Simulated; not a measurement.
Band-structure calculation, with input and output: HfN (part 2 of 2)

HfN (slab, 14 atoms in the cell); DFT PBEsol, spin-orbit coupling, plane waves, PAW; cutoff 420 eV, 11×8×1 k-mesh, Gaussian smearing of 0.1 eV. It belongs to a series of runs on one base structure; here: bands of the relaxed slab with spin-orbit coupling.

Geometry of the input (Å; fractional positions):
```
3.1831  0.0000  0.0000
0.0000  4.5016  0.0000
0.0000  0.0000  24.5492
Hf 0.5000  0.0000  0.3091
N  0.5000  0.5000  0.3091
Hf 0.0000  0.5000  0.3676
N  0.0000  0.0000  0.3689
Hf 0.5000  0.0000  0.4342
N  0.5000  0.5000  0.4360
Hf 0.0000  0.5000  0.5000
N  0.0000  0.0000  0.5000
Hf 0.5000  0.0000  0.5658
N  0.5000  0.5000  0.5640
Hf 0.0000  0.5000  0.6324
N  0.0000  0.0000  0.6311
Hf 0.5000  0.0000  0.6909
N  0.5000  0.5000  0.6909
```

Output, continued
```
  k-point 0: bands = ["-53.6482", "-53.6482", "-53.6332", "-53.6332", "-53.6326", "-53.6326", "-53.5166", "-53.5166", "-53.5147", "-53.5147", ... 75 levels left out ..., "-4.4859", "-4.4857", "-4.4857", "-4.4168", "-4.4168", "-4.4151", "-4.4151", "-4.4047", "-4.4047", "-4.3970", "-4.3970", "-4.3952", "-4.3952", "-4.3681", "-4.3681", "-4.1440", "-4.1440", "-4.1438", "-4.1438", "-4.1251", "-4.1251", "-4.1250", "-4.1250", "-4.0807", "-4.0807", "-4.0699", "-4.0699", "-2.8339", "-2.8339",
      "-2.8337", "-2.8337", "-2.8113", "-2.8113", "-2.8068", "-2.8068", "-2.8053", "-2.8053", "-2.7838", "-2.7838", "-2.7798", "-2.7798", "-2.7779", "-2.7779", "-2.7699", "-2.7699", "-2.7629", "-2.7629", "-2.7383", "-2.7383", "-2.7379", "-2.7379", "-2.6845", "-2.6845", "-2.6844", "-2.6844", "-2.6707", "-2.6707", "-2.6706", "-2.6706", "-2.6641", "-2.6641", "-2.6557", "-2.6557", "-2.6534", "-2.6534", "-2.6334", "-2.6334", "-2.4126", "-2.4126",
      "-2.4119", "-2.4119", "-2.3972", "-2.3972", "-2.3971", "-2.3971", "-2.3809", "-2.3809", "-2.3803", "-2.3803", "-2.3595", "-2.3595", "-2.3502", "-2.3502", "1.4941", "1.4941", "1.7588", "1.7588", "2.5850", "2.5850", "3.0710", "3.0710", "3.1038", "3.1038", "3.2830", "3.2830", "3.4828", "3.4828", "3.5186", "3.5186", "3.5477", "3.5477", "3.6688", "3.6688", "4.1363", "4.1363", "4.4097", "4.4097", "4.5103", "4.5103",
      "4.5779", "4.5779", "4.9148", "4.9148", "5.1320", "5.1320", "5.8726", "5.8726", "5.9784", "5.9784", "6.2228", "6.2228", "6.2321", "6.2321", "6.6205", "6.6205", "6.7196", "6.7196", "7.8619", "7.8619", "8.5887", "8.5887", "8.7810", "8.7810", "8.9492", "8.9492", "9.0443", "9.0443", "9.2686", "9.2686", "9.2886", "9.2886", "9.5473", "9.5473", "9.9652", "9.9652", "10.0943", "10.0943", "10.1746", "10.1746",
      "10.4305", "10.4305", "10.9798", "10.9798", "11.1065", "11.1065", "11.3634", "11.3634", "11.4706", "11.4706", "11.5594", "11.5594", "11.6192", "11.6192", "11.6276", "11.6276", "11.9519", "11.9519", "12.0835", "12.0835", "12.5193", "12.5193", "12.5306", "12.5306", "12.6153", "12.6153", "12.7628", "12.7628", "12.8702", "12.8702", "12.9713", "12.9713", "13.5794", "13.5794", "13.6173", "13.6173", "13.8366", "13.8366", "13.9323", "13.9323",
      "13.9719", "13.9719", "14.2894", "14.2894", "14.4721", "14.4721", "14.7209", "14.7209", "15.1127", "15.1127", "15.2007"]
  k-point 1: bands = ["-53.6471", "-53.6471", "-53.6328", "-53.6328", "-53.6323", "-53.6323", "-53.5175", "-53.5175", "-53.5146", "-53.5146", ... 75 levels left out ..., "-4.4843", "-4.4774", "-4.4774", "-4.4150", "-4.4150", "-4.4101", "-4.4101", "-4.4030", "-4.4030", "-4.3965", "-4.3965", "-4.3951", "-4.3951", "-4.3653", "-4.3653", "-4.1405", "-4.1405", "-4.1398", "-4.1397", "-4.1248", "-4.1248", "-4.1247", "-4.1247", "-4.0770", "-4.0770", "-4.0647", "-4.0647", "-2.8341", "-2.8341",
      "-2.8336", "-2.8336", "-2.8086", "-2.8085", "-2.8070", "-2.8070", "-2.8009", "-2.8009", "-2.7826", "-2.7826", "-2.7797", "-2.7796", "-2.7741", "-2.7740", "-2.7702", "-2.7702", "-2.7616", "-2.7616", "-2.7363", "-2.7363", "-2.7360", "-2.7360", "-2.6839", "-2.6839", "-2.6782", "-2.6782", "-2.6700", "-2.6700", "-2.6694", "-2.6693", "-2.6639", "-2.6639", "-2.6550", "-2.6550", "-2.6531", "-2.6531", "-2.6318", "-2.6318", "-2.4084", "-2.4084",
      "-2.4076", "-2.4076", "-2.3963", "-2.3963", "-2.3960", "-2.3960", "-2.3808", "-2.3808", "-2.3801", "-2.3801", "-2.3581", "-2.3581", "-2.3480", "-2.3480", "1.3437", "1.3437", "1.5913", "1.5913", "2.4253", "2.4253", "2.7591", "2.7591", "3.0381", "3.0381", "3.1318", "3.1318", "3.3777", "3.3777", "3.4283", "3.4283", "3.5003", "3.5003", "3.6136", "3.6136", "3.9056", "3.9056", "4.3082", "4.3082", "4.4967", "4.4967",
      "4.5254", "4.5254", "4.7843", "4.7843", "4.8498", "4.8498", "5.4649", "5.4649", "5.5835", "5.5835", "5.9303", "5.9303", "6.1423", "6.1423", "6.5853", "6.5853", "6.6036", "6.6036", "7.8987", "7.8987", "8.5895", "8.5895", "8.8208", "8.8208", "9.1067", "9.1067", "9.1288", "9.1288", "9.2823", "9.2823", "9.5283", "9.5283", "9.6741", "9.6741", "10.0745", "10.0745", "10.1635", "10.1635", "10.3930", "10.3930",
      "10.5252", "10.5252", "10.8552", "10.8552", "11.4789", "11.4789", "11.5227", "11.5227", "11.6625", "11.6625", "11.7036", "11.7036", "11.9822", "11.9822", "12.0824", "12.0824", "12.2160", "12.2160", "12.4369", "12.4369", "12.6126", "12.6126", "12.6188", "12.6189", "12.8131", "12.8131", "12.8709", "12.8709", "12.9937", "12.9937", "13.2305", "13.2305", "13.6472", "13.6472", "13.7469", "13.7469", "13.8742", "13.8742", "14.0016", "14.0016",
      "14.1029", "14.1029", "14.3904", "14.3904", "14.4660", "14.4660", "14.8992", "14.8992", "15.0915", "15.0915", "15.1598"]
  k-point 2: bands = ["-53.6444", "-53.6444", "-53.6319", "-53.6319", "-53.6316", "-53.6316", "-53.5195", "-53.5195", "-53.5141", "-53.5141", ... 75 levels left out ..., "-4.4722", "-4.4583", "-4.4583", "-4.4116", "-4.4116", "-4.3997", "-4.3997", "-4.3959", "-4.3959", "-4.3954", "-4.3954", "-4.3924", "-4.3924", "-4.3552", "-4.3552", "-4.1316", "-4.1316", "-4.1291", "-4.1291", "-4.1240", "-4.1240", "-4.1239", "-4.1239", "-4.0650", "-4.0650", "-4.0477", "-4.0477", "-2.8342", "-2.8342",
      "-2.8335", "-2.8335", "-2.8044", "-2.8044", "-2.8009", "-2.8009", "-2.7948", "-2.7948", "-2.7791", "-2.7791", "-2.7753", "-2.7753", "-2.7709", "-2.7709", "-2.7663", "-2.7662", "-2.7583", "-2.7583", "-2.7302", "-2.7302", "-2.7292", "-2.7291", "-2.6837", "-2.6837", "-2.6679", "-2.6679", "-2.6658", "-2.6658", "-2.6638", "-2.6638", "-2.6605", "-2.6605", "-2.6529", "-2.6529", "-2.6520", "-2.6520", "-2.6267", "-2.6267", "-2.3986", "-2.3986",
      "-2.3962", "-2.3962", "-2.3940", "-2.3940", "-2.3920", "-2.3919", "-2.3806", "-2.3806", "-2.3798", "-2.3798", "-2.3536", "-2.3536", "-2.3404", "-2.3404", "0.9619", "0.9619", "1.1745", "1.1745", "2.0078", "2.0078", "2.1456", "2.1456", "2.6091", "2.6092", "2.9330", "2.9330", "3.1545", "3.1545", "3.1789", "3.1789", "3.3170", "3.3170", "3.4279", "3.4279", "3.6137", "3.6137", "3.8100", "3.8100", "3.9731", "3.9731",
      "4.3763", "4.3763", "4.5122", "4.5122", "4.6029", "4.6029", "4.6868", "4.6868", "4.7578", "4.7578", "5.7543", "5.7543", "5.9602", "5.9602", "6.3501", "6.3501", "6.5779", "6.5779", "7.9883", "7.9883", "8.5422", "8.5422", "8.8561", "8.8561", "8.9586", "8.9586", "9.7144", "9.7144", "9.9833", "9.9833", "10.0292", "10.0292", "10.1807", "10.1807", "10.3544", "10.3544", "10.6048", "10.6048", "10.7423", "10.7423",
      "11.0030", "11.0030", "11.0493", "11.0493", "11.6583", "11.6583", "11.7694", "11.7694", "11.8204", "11.8204", "12.0907", "12.0907", "12.1111", "12.1111", "12.3117", "12.3117", "12.6946", "12.6946", "12.8228", "12.8228", "12.9911", "12.9911", "13.0156", "13.0156", "13.1151", "13.1151", "13.4950", "13.4950", "13.5941", "13.5941", "13.7040", "13.7040", "13.9534", "13.9535", "13.9679", "13.9679", "14.0253", "14.0253", "14.1432", "14.1432",
      "14.2856", "14.2856", "14.5384", "14.5384", "14.7046", "14.7046", "14.7833", "14.7833", "15.0862", "15.0862", "15.1764"]
  k-point 29: bands = ["-53.6188", "-53.6188", "-53.6100", "-53.6100", "-53.6100", "-53.6100", "-53.5012", "-53.5012", "-53.4923", "-53.4923", ... 75 levels left out ..., "-4.4043", "-4.3966", "-4.3966", "-4.3885", "-4.3885", "-4.3834", "-4.3834", "-4.3759", "-4.3759", "-4.3629", "-4.3629", "-4.3502", "-4.3501", "-4.3161", "-4.3161", "-4.1250", "-4.1250", "-4.1244", "-4.1244", "-4.1065", "-4.1065", "-4.1049", "-4.1049", "-4.0207", "-4.0207", "-3.9870", "-3.9870", "-2.8096", "-2.8096",
      "-2.8030", "-2.8029", "-2.7956", "-2.7956", "-2.7942", "-2.7942", "-2.7800", "-2.7800", "-2.7779", "-2.7779", "-2.7769", "-2.7769", "-2.7710", "-2.7710", "-2.7521", "-2.7521", "-2.7297", "-2.7297", "-2.6864", "-2.6864", "-2.6840", "-2.6840", "-2.6770", "-2.6770", "-2.6617", "-2.6617", "-2.6542", "-2.6542", "-2.6500", "-2.6500", "-2.6439", "-2.6439", "-2.6279", "-2.6279", "-2.6240", "-2.6240", "-2.5971", "-2.5971", "-2.3933", "-2.3933",
      "-2.3898", "-2.3898", "-2.3802", "-2.3802", "-2.3779", "-2.3779", "-2.3657", "-2.3657", "-2.3631", "-2.3631", "-2.3276", "-2.3276", "-2.3120", "-2.3120", "0.3305", "0.3305", "0.4278", "0.4278", "1.1889", "1.1889", "1.2559", "1.2559", "2.1375", "2.1375", "2.2701", "2.2701", "2.7804", "2.7804", "2.8700", "2.8700", "2.8756", "2.8756", "2.9737", "2.9737", "2.9884", "2.9884", "3.0915", "3.0915", "3.0975", "3.0976",
      "3.3789", "3.3789", "3.4397", "3.4397", "3.8727", "3.8727", "4.0688", "4.0688", "4.4222", "4.4222", "4.5506", "4.5506", "5.4167", "5.4167", "5.4913", "5.4913", "9.2243", "9.2243", "9.2523", "9.2523", "10.3166", "10.3166", "10.3988", "10.3988", "10.4500", "10.4500", "10.5427", "10.5427", "10.7043", "10.7043", "10.9646", "10.9646", "11.1333", "11.1333", "11.3113", "11.3113", "11.4800", "11.4800", "11.5540", "11.5540",
      "11.6980", "11.6980", "11.8466", "11.8466", "12.0172", "12.0172", "12.2330", "12.2330", "12.2761", "12.2761", "12.7399", "12.7399", "12.8106", "12.8106", "12.9177", "12.9177", "13.5093", "13.5093", "13.5411", "13.5411", "14.0582", "14.0582", "14.3275", "14.3275", "14.5244", "14.5244", "14.5999", "14.6000", "14.9744", "14.9744", "15.0261", "15.0261", "15.2645", "15.2645", "15.3530", "15.3530", "15.8660", "15.8660", "15.8763", "15.8763",
      "15.9895", "15.9895", "16.3008", "16.3008", "16.5393", "16.5393", "16.8521", "16.8521", "16.8618", "16.8618", "17.1333"]
--- Löwdin populations: 14 sites ---
  site symbol       q [e]
     0     Hf     25.2592
     1      N      5.6933
     2     Hf     25.2685
     3      N      5.5737
     4     Hf     25.3417
     5      N      5.6575
     6     Hf     25.2651
     7      N      5.6487
     8     Hf     25.3417
     9      N      5.6575
    10     Hf     25.2685
    11      N      5.5737
    12     Hf     25.2592
    13      N      5.6933
  spilling = 0.002297 (of n_electrons = 217.000000)
```

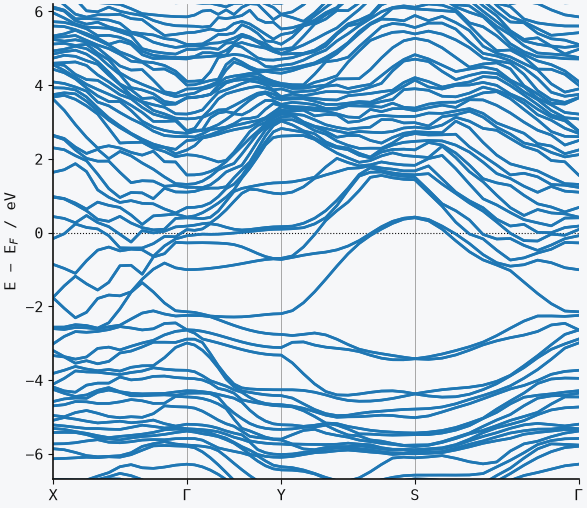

**Figure 1.** Band structure along X–Γ–Y–S–Γ, with energies from the Fermi level. Bands cross the Fermi level: a metal at this level of theory.

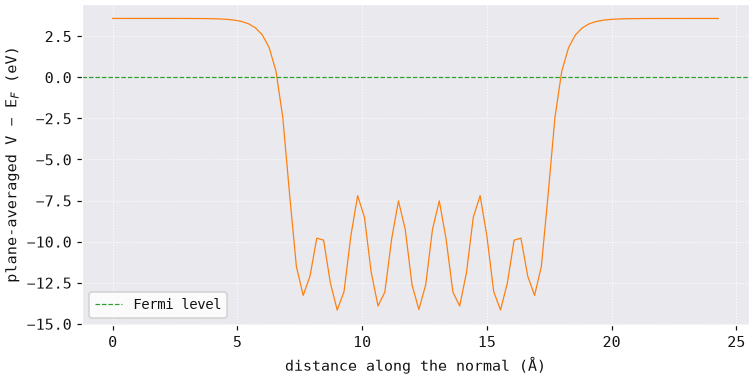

**Figure 2.** Plane average of the electrostatic potential energy of an electron across the cell, from the Fermi level. The vacuum level lies 3.58 eV above the Fermi level.

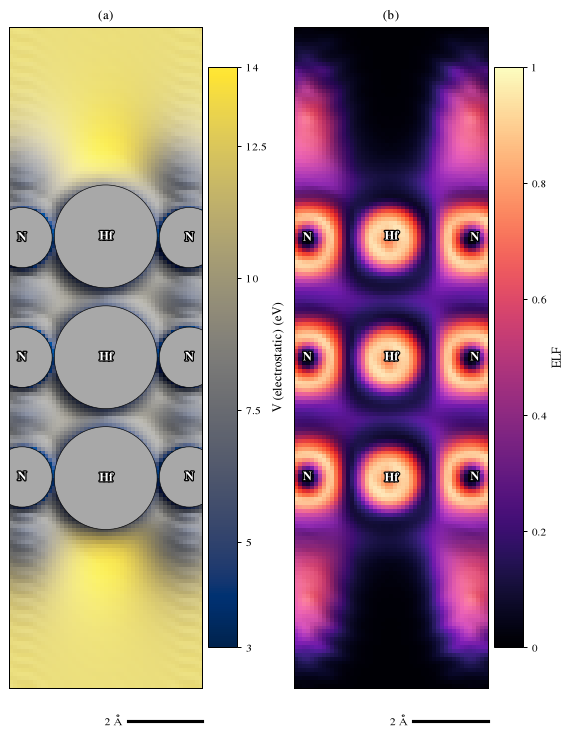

**Figure 3.** (a) electrostatic potential energy of an electron; (b) electron localisation function on the (100) plane of the calculation cell, a cut from vacuum to vacuum. Grey discs, where drawn, cover atomic cores. Atoms in the plane: Hf and N. Hf–N (2.25 Å): the ELF peaks at about 0.80 in the valence shell of N, 0.6 Å from its nucleus, and drops to about 0.15 between the two atoms (no shared pair; the contact is polar). Hf–Hf (3.25 Å): the ELF is about 0.15 at the midpoint; no shared electron pair. The strong features right at Hf lie inside the PAW spheres (semicore, d or f shells) and say nothing about bonding. The plotted fields are those of the smooth pseudo-waves, so they aren't physical inside the PAW spheres.

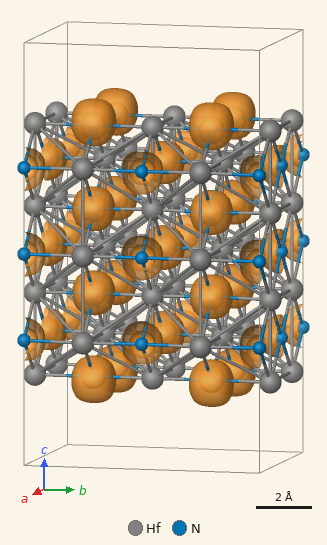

**Figure 4.** Isosurface of the electron localisation function at 0.75 (orange), seen slightly off an axis. Only the valence region is drawn (cores and ρ < 0.01 e/Å³ removed). Sticks mark near contacts. Counts are for one cell; the picture repeats the cell along the surface.  Values along some short contacts: Hf–N (2.14 Å): the ELF peaks at about 0.80 in the valence shell of N, 0.6 Å from its nucleus, and drops to about 0.20 between the two atoms; a polar contact without a shared pair, in a metal. Hf–Hf (3.07 Å): the ELF is about 0.20 at the midpoint (no localised pair between them).
